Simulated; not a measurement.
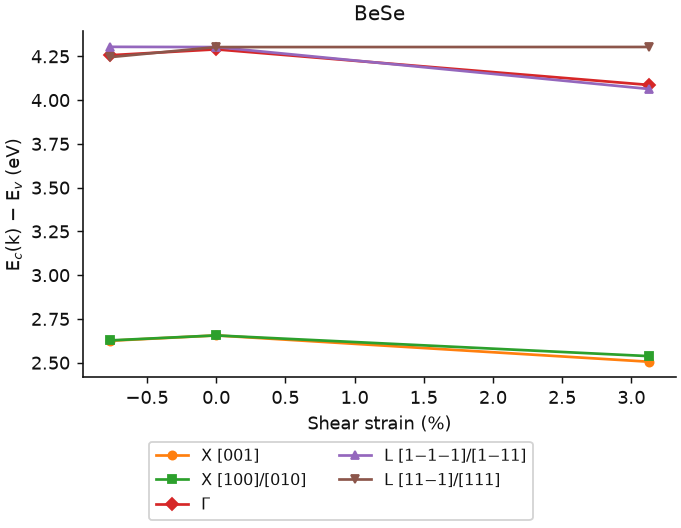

Lowest conduction level at each named k point, counted from the valence-band top at Γ.

System: zincblende BeSe, space group F-43m, 2 atoms in the primitive cell, relaxed with r2SCAN; unstrained, cubic a = 5.162 Å. The cell is sheared in the xy plane (engineering strain), and the atoms are relaxed again with r2SCAN. Points keep the names of the unstrained cell; those that the strain makes unlike carry their directions on the cubic axes x, y, z. Level of theory: PBE, built-in PAW set, no spin polarisation, no spin-orbit coupling, 8×8×8 k mesh, 420 eV cutoff, Fermi-Dirac smearing of 0.02 eV.

**How does the strain split the L points of the conduction band?**

Unstrained, the L points are equivalent. At +3.13 % the lowest conduction level is 4.06 eV at L [1−1−1]/[1−11] and 4.30 eV at L [11−1]/[111] above the valence top, a splitting of 0.24 eV, or 77 meV for each 1 % of strain on average.

The values:
| strain | X [001] (eV) | X [100]/[010] (eV) | Γ (eV) | L [1−1−1]/[1−11] (eV) | L [11−1]/[111] (eV) |
| --- | --- | --- | --- | --- | --- |
| −0.77 % | 2.63 | 2.63 | 4.26 | 4.30 | 4.25 |
| 0 % | 2.66 | 2.66 | 4.29 | 4.30 | 4.30 |
| +3.13 % | 2.51 | 2.54 | 4.09 | 4.06 | 4.30 |

The strain splits the threefold valence top at Γ, and levels count from its highest part. Spin-orbit coupling is left out, which matters for Se. LDA, GGA and most meta-GGA functionals understate gaps.

Cost: 3 timed runs behind this (PBE single point; inputs of 2 atoms) took 0.36 to 1.8 s of wall time each, on 2 to 4 threads (processor not recorded). The program was a development build.
